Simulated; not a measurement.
## Run report: GaP, geometry relaxation (part 2 of 2)

Continued. System: GaP (2 atoms in the cell). Method: DFT, PBEsol, plane waves, PAW, no spin polarisation; cutoff 420 eV, 8×8×8 k-mesh, Fermi–Dirac smearing of 0.02 eV. The structure was built on a prototype by a generator. The geometry comes from this level: PBE.

Geometry of the input (Å; fractional positions):
```
0.0000  2.7530  2.7530
2.7530  0.0000  2.7530
2.7530  2.7530  0.0000
Ga 0.0000  0.0000  0.0000
P  0.2500  0.2500  0.2500
```

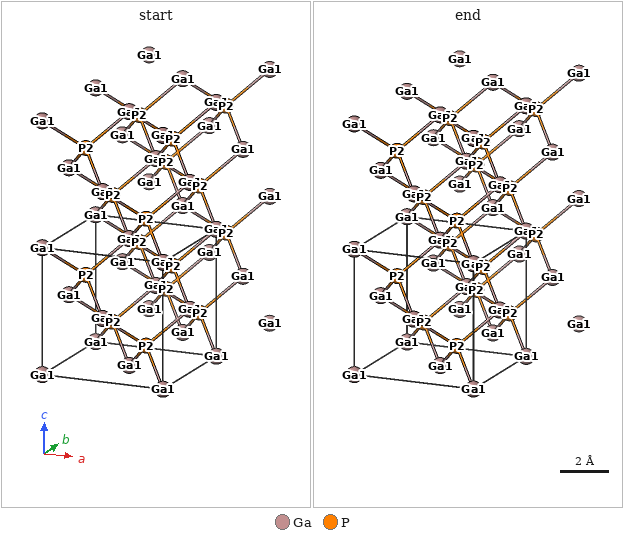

Before (left) and after (right) the relaxation, at one scale (ball-and-stick view of the cell 4 times as large as that of the calculation, set on its symmetry axes, repeated 1 × 2 × 2, seen slightly off an axis). No atom moves by more than 0.005 Å relative to the cell. Cell: a = b = c 5.506 → 5.439 Å (−1.2 %). Volume −3.6 %. Among the contacts that change: Ga1–P2 2.384 → 2.355 Å. The space group stays F-43m (No. 216). Over 3 geometry steps the energy falls by 7.3 meV per atom. All forces vanish by symmetry, so only the cell relaxes. The pressure goes from −2.90 to 0.00 GPa. A last SCF at the same geometry on a re-selected plane-wave basis shifts the energy by +0.2 meV per atom. (Atoms are counted from 1 in the order of the input.)

```
basis re-selected at this cell: Δ(F+E_penalty+E_count) = +3.481e-4 eV, ΔP = -0.003 GPa vs the last step (what re-selecting the basis moved, of the pressure what is left beyond the Pulay correction that the steps carried, after the strain that the cell walked since its last selection, with what the two solves' SCF thresholds leave and, on support functions, any second-order correction that the steps lacked; it is no measure of the basis error at this ecutwfc). This SCF's stress stands 4.46e-3 GPa from its target on what of the cell is left free (relax.cell.stress_tol is 5.00e-2 GPa) and its largest allowed force component is 2.66e-17 eV/Å (relax.f_tol is 5.00e-3 eV/Å): within both
SCF converged after 5 iterations
Free energy (F): -4484.054763 eV
Harris-Foulkes:  -4484.054763 eV  (|F-HF|=1.27e-11)
Internal energy: -4484.054763 eV  (E = F + TS)
E sigma→0 (E₀):  -4484.054763 eV
Fermi energy:    7.820587 eV
--- Per-component energies (eV) ---
  E_band       = -59.101709
  E_kinetic    = 186.295753
  E_local      = -2197.348069  (includes V_loc(G=0)·N_el)
  E_nonlocal   = 460.094807
  E_hartree    = 1014.913326
  E_xc         = -129.759798
  E_vxc        = -119.125511  (∫ρ·V_xc dr)
  E_paw        = -2503.634841  (= ΣΔE_a)
  E_vpaw       = -418.845173  (= ΣTr[D̂ρ^β])
  E_aug_tail   = -0.000101  (compensation charges beyond the density's cutoff)
  E_ewald      = -1315.524914
  E_core_change = 0.909074  (= ΣΔE_core)
  E_smearing   = -0.000000  (= −TS)
  E_closure    = 0.000000  (closes the sum)
  Σ components = -4484.054763   (vs F -4484.054763, Δ=0.00e0)
--- Forces (eV/Å), atoms counted from 1 ---
  atom   1  Ga    -0.00000000     0.00000000    -0.00000000
  atom   2  P     -0.00000000    -0.00000000     0.00000000
  max |Σ_I F_I| component: 3.47e-17 eV/Å
--- Stress (GPa, compression-positive) ---
       -0.004458      -0.000000      -0.000000
       -0.000000      -0.004458       0.000000
       -0.000000       0.000000      -0.004458
  P = ⅓ Tr σ = -0.0045 GPa (-0.045 kbar)
--- Band table (eV; the first three rows and the last of 29) ---
  k-point 0: bands = ["-7.4873", "-7.4873", "-7.4873", "-7.3853", "-7.3853", "-5.4916", "7.0785", "7.0785", "7.0785", "8.8760", "10.8944", "10.8944", "10.8944"]
  k-point 1: bands = ["-7.5016", "-7.4825", "-7.4825", "-7.3853", "-7.3853", "-5.2864", "5.4245", "6.8425", "6.8425", "9.4922", "11.2500", "11.2500", "11.4802"]
  k-point 2: bands = ["-7.5327", "-7.4722", "-7.4722", "-7.3840", "-7.3840", "-4.7044", "3.1507", "6.4014", "6.4014", "9.1726", "11.7567", "11.7567", "13.3617"]
  k-point 28: bands = ["-7.5878", "-7.4479", "-7.4260", "-7.4012", "-7.3764", "-2.3666", "0.4564", "3.4197", "3.5702", "11.6757", "11.9311", "13.0980", "13.1063"]
--- Relaxed structure (4 steps of the walk, 4 accepted, 1 SCFs on fresh bases) ---
  F+E_penalty+E_count = -4484.05476279 eV   max|allowed force component| = 2.660e-17 eV/Å   (the final SCF, on the basis selected at the relaxed cell)
  cell:  # Å, volume = 40.2155 Å³
    - [-1.2738430082238971e-33, 2.719283835867696, 2.719283835867696]
    - [2.719283835867696, 5.350140634540369e-33, 2.719283835867696]
    - [2.719283835867696, 2.719283835867696, 4.534881109277074e-33]
  atoms:
    - { symbol: Ga, position: [-1.1994778183540993e-33, 1.2752649952124385e-33, 1.0333290075492789e-33] }
    - { symbol: P, position: [0.25000000000000006, 0.25000000000000006, 0.25000000000000006] }
```

## File rho_z.tsv
```
# z_ang	rho[e/angstrom^3]
# format = dft-planar-average/11
# lattice	-0.000000000	2.719283836	2.719283836
# lattice	2.719283836	0.000000000	2.719283836
# lattice	2.719283836	2.719283836	0.000000000
# sites	2
# site	31	0.000000000	-0.000000000	0.000000000
# site	15	1.359641918	1.359641918	1.359641918
0.000000	1.508667e0
0.142431	1.379335e0
0.284863	1.046940e0
0.427294	7.282074e-1
0.569726	5.253868e-1
0.712157	4.178315e-1
0.854588	3.570591e-1
0.997020	3.151706e-1
1.139451	2.836553e-1
1.281883	2.600151e-1
1.424314	2.411216e-1
1.566746	2.226935e-1
1.709177	2.016132e-1
1.851608	1.783354e-1
1.994040	1.555004e-1
2.136471	1.360588e-1
2.278903	1.218818e-1
2.421334	1.135066e-1
2.563765	1.115685e-1
2.706197	1.171579e-1
2.848628	1.326826e-1
2.991060	1.630681e-1
3.133491	2.208620e-1
3.275922	3.380441e-1
3.418354	5.662205e-1
3.560785	9.269455e-1
3.703217	1.315360e0
```

## Trajectory as extended XYZ (Å, eV, eV/Å), 5 frames, from step=1 to step=5
```
2
Lattice="0.0000 2.7530 2.7530 2.7530 0.0000 2.7530 2.7530 2.7530 0.0000" Properties=species:S:1:pos:R:3:forces:R:3 step=1 energy=-4484.04057 pressure_GPa=-2.90
Ga    0.0000    0.0000    0.0000    0.0000   0.0000   0.0000
P     1.3765    1.3765    1.3765    0.0000   0.0000   0.0000
2
Lattice="0.0000 2.7287 2.7287 2.7287 0.0000 2.7287 2.7287 2.7287 0.0000" Properties=species:S:1:pos:R:3:forces:R:3 step=2 energy=-4484.05387 pressure_GPa=-0.86
Ga    0.0000    0.0000    0.0000    0.0000   0.0000   0.0000
P     1.3644    1.3644    1.3644    0.0000   0.0000   0.0000
2
Lattice="0.0000 2.7186 2.7186 2.7186 0.0000 2.7186 2.7186 2.7186 0.0000" Properties=species:S:1:pos:R:3:forces:R:3 step=3 energy=-4484.05511 pressure_GPa=0.06
Ga    0.0000    0.0000    0.0000    0.0000   0.0000   0.0000
P     1.3593    1.3593    1.3593    0.0000   0.0000   0.0000
2
Lattice="0.0000 2.7193 2.7193 2.7193 0.0000 2.7193 2.7193 2.7193 0.0000" Properties=species:S:1:pos:R:3:forces:R:3 step=4 energy=-4484.05511 pressure_GPa=-0.00
Ga    0.0000    0.0000    0.0000    0.0000   0.0000   0.0000
P     1.3596    1.3596    1.3596    0.0000   0.0000   0.0000
2
Lattice="0.0000 2.7193 2.7193 2.7193 0.0000 2.7193 2.7193 2.7193 0.0000" Properties=species:S:1:pos:R:3:forces:R:3 step=5 energy=-4484.05476 pressure_GPa=-0.00
Ga    0.0000    0.0000    0.0000    0.0000   0.0000   0.0000
P     1.3596    1.3596    1.3596    0.0000   0.0000   0.0000
```

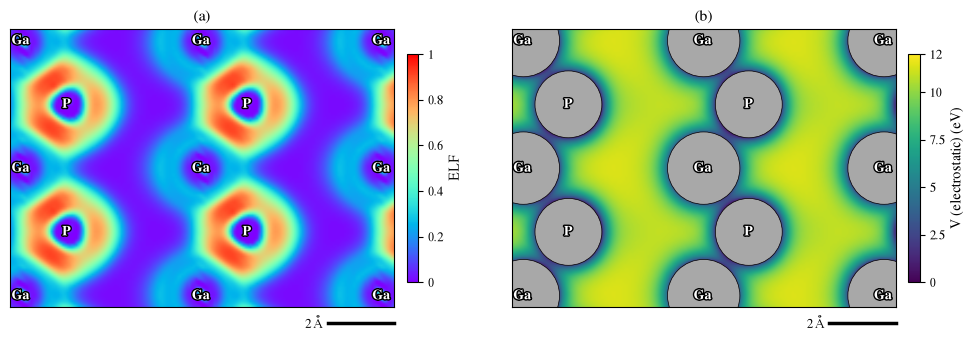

(a) electron localisation function; (b) electrostatic potential (local pseudopotential plus Hartree) felt by an electron on the (011) plane of the conventional cell. Grey discs, where drawn, cover atomic cores. The section cuts through Ga and P sites. Ga–P (2.35 Å): the ELF is about 0.75 at the midpoint. The strong features right at Ga lie inside the PAW spheres (semicore, d or f shells) and say nothing about bonding. Outside the cores the potential energy rises away from the atoms and is highest about 2.3 Å from the nearest atoms; outside the discs it spans about 11 eV, and its zero is arbitrary. The plotted fields are those of the smooth pseudo-waves, so they aren't physical inside the PAW spheres.

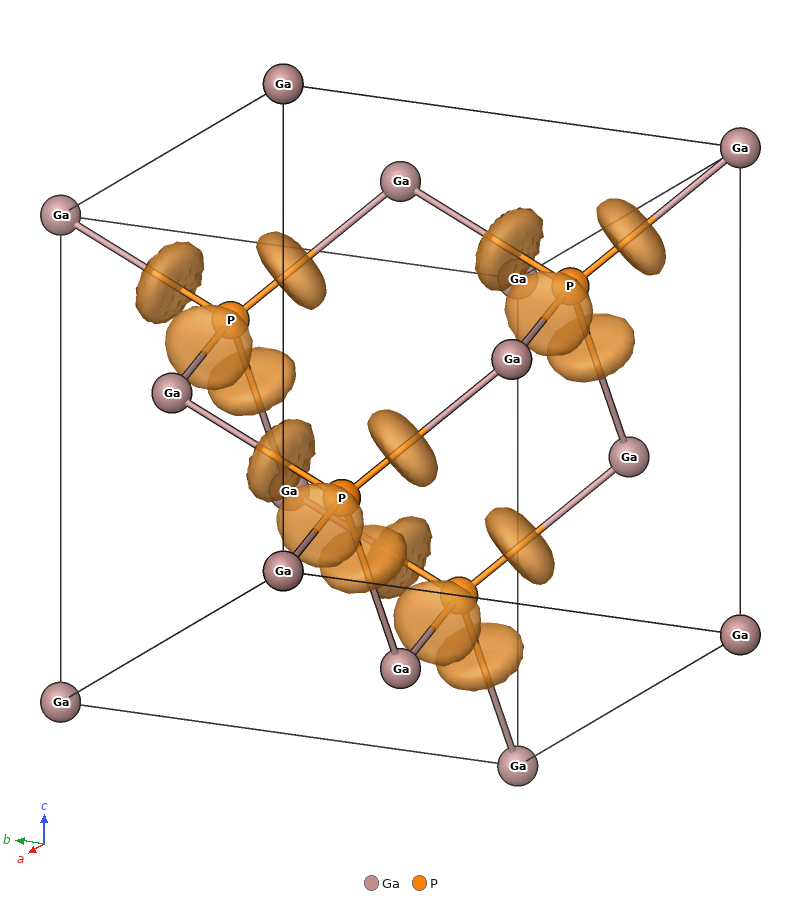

Isosurface of the ELF at 0.85 (orange), seen at an oblique angle. Core shells and regions of very low density are left out. Sticks mark near contacts. The outline is the cell set on symmetry axes. The ELF exceeds this value in 16 lobes of the valence shell of P pointing towards Ga, counted in one cell of 8 atoms.  Values along some short contacts: Ga–P (2.35 Å): the ELF is about 0.75 at the midpoint.

## Key numbers

```json
{"quantity": "outcome", "value": "converged"}
{"quantity": "space group (tolerance 0.01 Å)", "value": "F-43m (216)"}
{"quantity": "electrons treated", "value": "18"}
{"quantity": "free energy", "value": "−4484.0548 eV"}
{"quantity": "Fermi energy", "value": "7.821 eV"}
{"quantity": "gap on the k-point mesh", "value": "1.50 eV"}
{"quantity": "pressure", "value": "0.00 GPa"}
{"quantity": "final volume", "value": "40.22 Å³"}
{"quantity": "largest force (length of the vector) at the end", "value": "under 0.001 eV/Å"}
{"quantity": "final cell", "value": "a = 3.846 Å, b = 3.846 Å, c = 3.846 Å, α = 60.00°, β = 60.00°, γ = 60.00°"}
{"quantity": "hardware", "value": "4 threads of Intel Xeon (Sapphire Rapids), 64 GiB of memory available, shared host"}
{"quantity": "wall time", "value": "3.8 s (CPU time 12 s)"}
{"quantity": "peak memory", "value": "0.47 GiB"}
```
